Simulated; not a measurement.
**AlIn$_{2}$Sb$_{3}$: density, localisation and related maps**

The calculation's input:

```
crystal:
  lattice:
    - [4.5916574392, 0.0, 0.0]
    - [-2.2958287196, 3.9764919878, 0.0]
    - [0.0, 0.0, 11.265425015]
  atoms:
    - { symbol: Al, position: [0.3333333333, 0.6666666667, 0.6670401214] }
    - { symbol: In, position: [0.0, 0.0, 0.994110805] }
    - { symbol: In, position: [0.6666666667, 0.3333333333, 0.3379006677] }
    - { symbol: Sb, position: [0.0, 0.0, 0.7388427119] }
    - { symbol: Sb, position: [0.3333333333, 0.6666666667, 0.4279653718] }
    - { symbol: Sb, position: [0.6666666667, 0.3333333333, 0.0841403221] }
basis:
  ecutwfc: 420
kpoints:
  mp_grid: { grid: [12, 12, 4] }
  band_path:
    path:
      - [[0.0, 0.0, 0.0], [0.5, 0.0, 0.0], [0.33333333, 0.33333333, 0.0], [0.0, 0.0, 0.0], [0.0, 0.0, 0.5], [0.5, 0.0, 0.5], [0.33333333, 0.33333333, 0.5], [0.0, 0.0, 0.5]]
      - [[0.5, 0.0, 0.5], [0.5, 0.0, 0.0]]
      - [[0.33333333, 0.33333333, 0.5], [0.33333333, 0.33333333, 0.0]]
    npoints: 14
hamiltonian:
  xc: pbe
scf:
  occupations: { method: gaussian, width: 0.1 }
  n_extra_bands: 15
output:
  forces: true
  stress: true
  eigenvalues: true
  populations: true
  dos: { projected: true, de: 0.02, nscf_kmesh: { grid: [15, 15, 5] } }
  bader: true
  write_density: true
  write_potential: true
  elf: true
  volumetric_format: npy
```

Launched as:

```sh
dft run input.yaml --threads 1 --pin off --max-ram 2560MiB --backend cpu --events-out ev --progress --plain --runs-dir out
```

Below, planes, directions and counts refer to the conventional cell (a = 4.59 Å, b = 4.59 Å, c = 11.27 Å, α = 90.00°, β = 90.00°, γ = 120.00°).

Space group P3m1; a structure generated by program, which may or may not match a known phase.

Method: DFT PBE, scalar-relativistic, plane waves, PAW.

The density is the valence pseudo-density of a PAW calculation; it isn't the true density close to the nuclei.

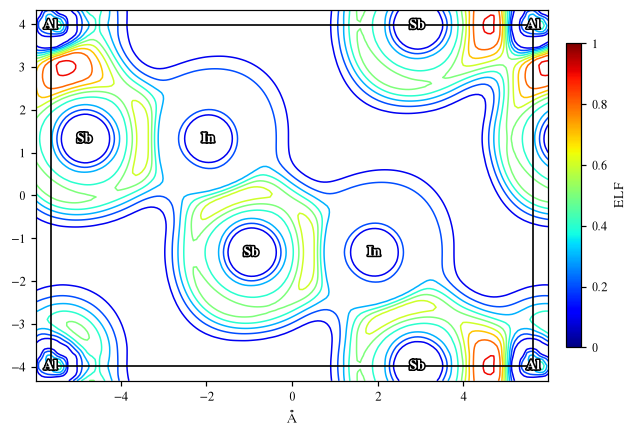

Figure 1. ELF on the (110) plane of the conventional cell.

What do the fields say about this system?

Answer. The plane passes through Al, In and Sb nuclei. Al–Sb (2.69 Å): the ELF peaks at about 0.90 between the atoms. In–Sb (2.84 Å): the ELF peaks at about 0.65 between the atoms. Al–Sb (2.77 Å): the ELF peaks at about 0.90 between the atoms.

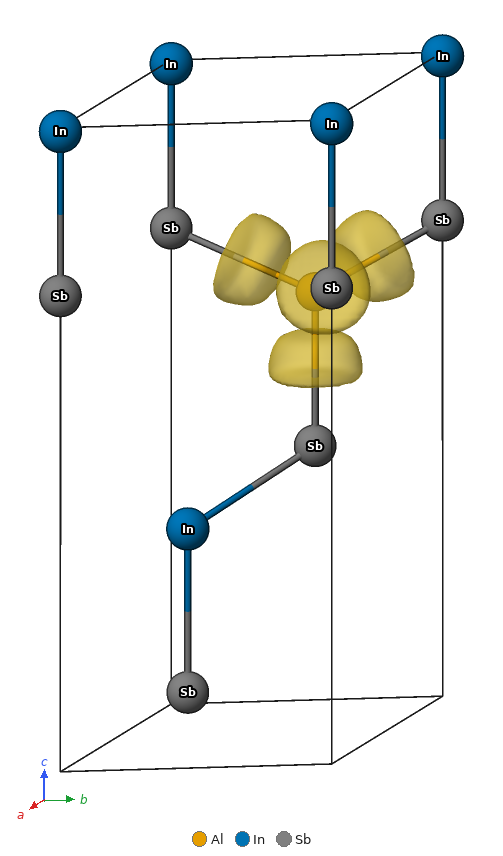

Figure 2. Isosurface of the ELF at 0.7 (yellow), seen slightly off an axis. Only the valence region is drawn (cores and ρ < 0.01 e/Å³ removed). Sticks mark near contacts.

What do the ELF domains correspond to?

Answer. The ELF exceeds this value in four regions between bonded Al–Sb atoms, counted in one cell of 6 atoms. Regions shared between cells count once.

Which way does charge flow, and how much by Bader's partition?

Answer. Electrons move from Al towards Sb. Bader charges: Al +1.52, In +0.46 and Sb −1.22 to −0.46 e.

Does the calculation make it a metal, or give it a gap?

Answer. It has no gap at the Fermi level at this level of theory.

Cost: a run of the PBE single point behind this (6 atoms in its input) took 6.9 min of wall time on one thread of Intel Xeon Platinum 8259CL (Skylake/Cascade Lake), with a peak memory of 1.2 GiB. The host was shared, so the time is rough. The program was a development build.
